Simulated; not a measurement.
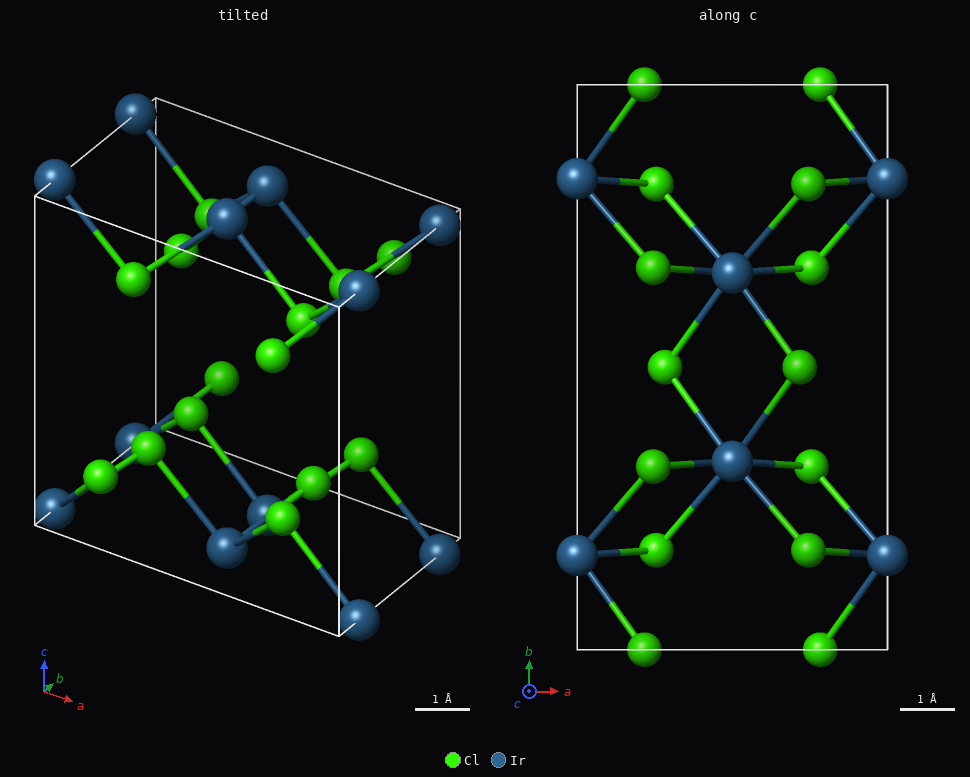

Crystal structure, ball-and-stick style, seen slightly off an axis and along the c axis. One conventional unit cell is framed, with atoms on its boundary repeated. Cell: a = 6.07 Å, b = 10.51 Å, c = 6.20 Å, α = 90.00°, β = 107.95°, γ = 90.00°.

The model was built from a generated cell, made by putting these elements into a known structure type (the compound may or may not exist in this form). A relaxation with DFT, PAW plane waves, r2SCAN gave the geometry drawn.

State composition, symmetry and coordination.

The solid is IrCl3. Its lattice is base-centred monoclinic, its space group C2/m (No. 12). The cell comprises 4 formula units: 4 Ir, 12 Cl. About every Cl there are two Ir in a bent arrangement at about 2.4 Å. Ir bonds to six Cl in an octahedral arrangement at about 2.4 Å. The bonds build IrCl3 layers parallel to (001).

Theory: DFT, PAW plane waves, r2SCAN. Numerical settings: wavefunction cutoff 500 eV, k-points about 0.32 Å⁻¹ apart, Fermi-Dirac smearing of 0.03 eV, no spin polarisation.

What does the calculation say: metal or gapped?

A semiconductor at this level, with a gap of 2.20 eV on the k-mesh.

How charged are the atoms, by the Bader scheme?

Ir +1.04 e; Cl -0.35 e.

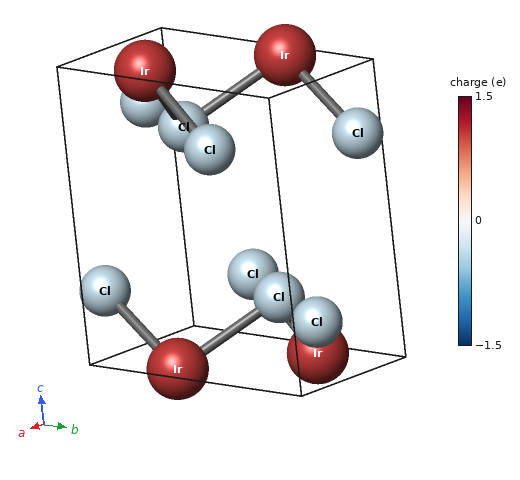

The atoms coloured by those charges. The run's cell of 8 atoms is drawn, so axes and origin can differ from the first picture.

Are forces and stress small enough to call this relaxed?

Yes. All forces vanish to within 0.01 eV/Å. The pressure is 0.0 GPa, close to zero.

The run behind this (8 atoms in its input) took 4.6 min (wall time) on 2 threads (processor not recorded). The command was `dft run input.yaml --threads 2 --pin off --max-ram 2560MiB --backend cpu --events-out ev --progress --plain --runs-dir out`. The program was a development build.
